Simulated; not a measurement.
System: InGaP₂, space group P-4m2 (No. 115) (cell built by us, not taken from a database).

The given structure:
```xyz
4
Lattice="4.0043 0.0000 0.0000 0.0000 4.0043 0.0000 0.0000 0.0000 5.7126" Properties=species:S:1:pos:R:3 pbc="T T T"
Ga    0.0000    0.0000    0.0000
P     0.0000    2.0022    1.3062
In    2.0022    2.0022    2.8563
P     2.0022    0.0000    4.4064
```

Computed with an electronic-structure code: Born effective charges by linear response at the zone centre, in units of the proton charge, Cartesian axes of the given cell; DFT, r2SCAN, plane waves, PAW. Level: r2SCAN, no spin polarisation.

periodic directions 3; potentials PAW; wave cutoff 500 eV; k mesh 6×6×4.

What does the calculation give for the mean Born effective charge of each atom? The cases: Ga; P 1; In; P 2.

The largest in size is that of In, 2.46 e, and the charges add up to 0.00 e. Ga is the most anisotropic: its diagonal components run from 2.07 to 2.46 e. The Born charge xx, in e, is 2.464 for Ga, −2.239 for P 1, 2.359 for In and −2.584 for P 2. The Born charge zz, in e, is 2.069 for Ga, −2.360 for P 1, 2.650 for In and −2.360 for P 2.

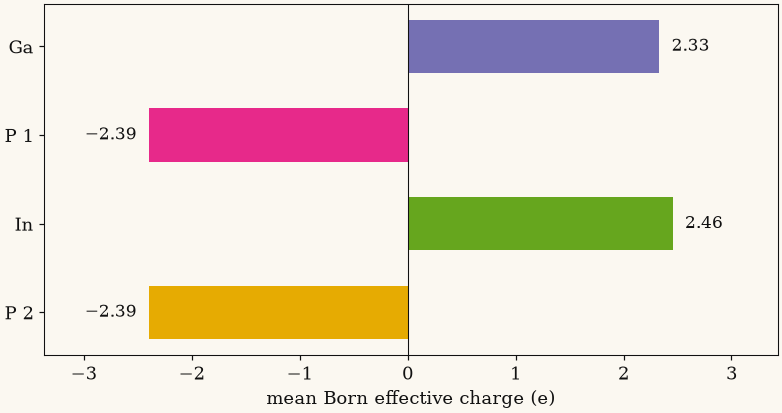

The run behind this (4 atoms in its input) took 2.5 min on 2 threads of Arm Neoverse V1. Command: `dft run input.yaml --threads 2 --pin off --max-ram 2211MiB --backend cpu --events-out ev --progress --plain --runs-dir out`. The host was shared with other jobs. The program was a development build.
